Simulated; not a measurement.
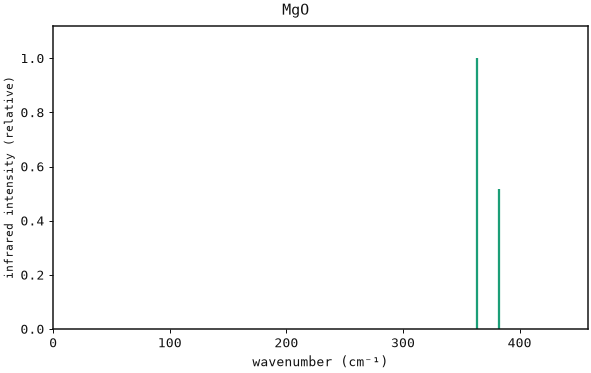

Computed with an electronic-structure code: perturbation theory at the zone centre of a relaxed insulator, optical modes (intensities summed over a level), dielectric tensors and Born charges, a negative frequency is imaginary, spin-unpolarised plane waves. Level: PBEsol.

```tsv
setting	value
periodic directions	3
potentials	PAW
wave cutoff	420 eV
k mesh	9×9×4
```

Starting cell:
```
Mg O
1.0
     2.92900    0.00000    0.00000
    -1.46450    2.53659    0.00000
     0.00000    0.00000    5.11287
Mg O
2 2
Cartesian
  0.0000 0.0000 0.0000
  0.0000 0.0000 2.5564
  0.0000 1.6911 1.2782
  1.4645 0.8455 3.8347
```

Infrared spectrum of the zone-centre phonons for MgO, space group P6_3/mmc (No. 194) (cell built by us, not taken from a database). The spectrum is scaled to its strongest line. These are zero-field (TO) frequencies; inactive modes don't show.

The strongest infrared line is at 363.1 cm⁻¹, followed by 382.4 (52 % of it).

The PBEsol phonon run behind this took 33 s (wall time) on 2 threads of Intel Xeon Platinum 8488C (Sapphire Rapids). Command: `dft run input.yaml --threads 2 --pin off --max-ram 2211MiB --backend cpu --events-out ev --progress --plain --runs-dir out`. The host was shared, so the time is rough. The program was a development build.
